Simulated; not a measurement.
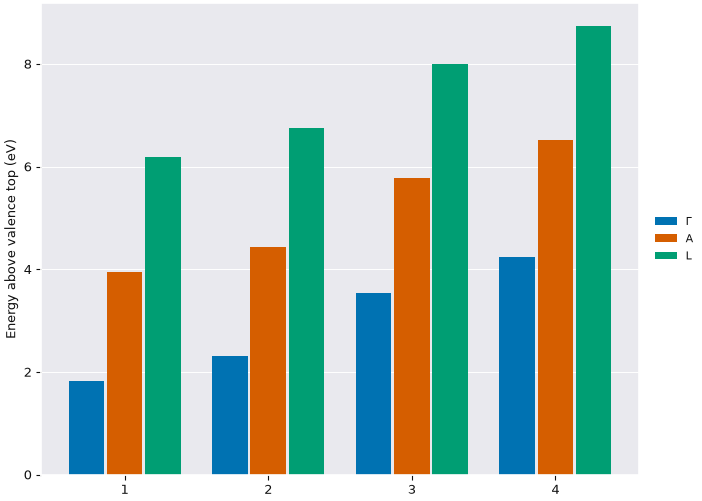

Lowest conduction level at each named k point, counted from the valence-band top at Γ, by several methods on one cell of MgZnO$_{2}$ (ordered alloy on wurtzite lattice), space group P3m1, 4 atoms in the cell, relaxed with r2SCAN; a = 3.261 Å, c = 5.129 Å (hexagonal axes). All runs are without spin-orbit coupling and carry no moments. The cell is at 5 GPa in PBE.

Which column is which method? They are PBE, HSE06, PBE0 and r2SCAN.

Answer. 1 is PBE; 2 is r2SCAN; 3 is HSE06; 4 is PBE0.

| method | program | Γ (eV) | A (eV) | L (eV) |
| --- | --- | --- | --- | --- |
| PBE | unnamed code | 1.82 | 3.95 | 6.18 |
| r2SCAN | unnamed code | 2.31 | 4.44 | 6.76 |
| HSE06 | unnamed code | 3.54 | 5.77 | 8.00 |
| PBE0 | unnamed code | 4.24 | 6.51 | 8.74 |

Does HSE06 shift these levels rigidly from PBE?

Answer. The shifts are +1.72 eV at Γ, +1.82 eV at A and +1.82 eV at L, and at points that aren't plotted +1.97 eV (M), +1.72 eV (K) and +1.81 eV (H): over the named points that both runs hold, a spread of 0.25 eV on a mean of 1.81 eV, so one shift describes them only roughly.

Settings. PBE: built-in PAW set, 12×12×6 k mesh, 420 eV cutoff, Fermi-Dirac smearing of 0.02 eV. r2SCAN: built-in PAW set, 12×12×6 k mesh, 500 eV cutoff, fixed occupations. HSE06: built-in PAW set, 6×6×4 k mesh, 420 eV cutoff, fixed occupations. PBE0: built-in PAW set, 6×6×4 k mesh, 420 eV cutoff, fixed occupations.

The cell was built by a generator and needn't be a form met in nature. r2SCAN, HSE06 and PBE0: the PAW data sets were made with another functional. LDA, GGA and most meta-GGA functionals understate gaps. HSE06 and PBE0: the k mesh is thin for exact exchange.

Wall times with 4 atoms in the input: PBE band structure, 9.5 s; r2SCAN single point, 16 s; HSE06 single point, 64 s; PBE0 single point, 66 s. They ran on 2 threads of Arm Neoverse V1. Launch command: `dft run input.yaml --threads 2 --pin off --max-ram 2211MiB --backend cpu --events-out ev --progress --plain --runs-dir out`. Each time covers all that its run computed. The hosts were shared with other jobs. The program was a development build.
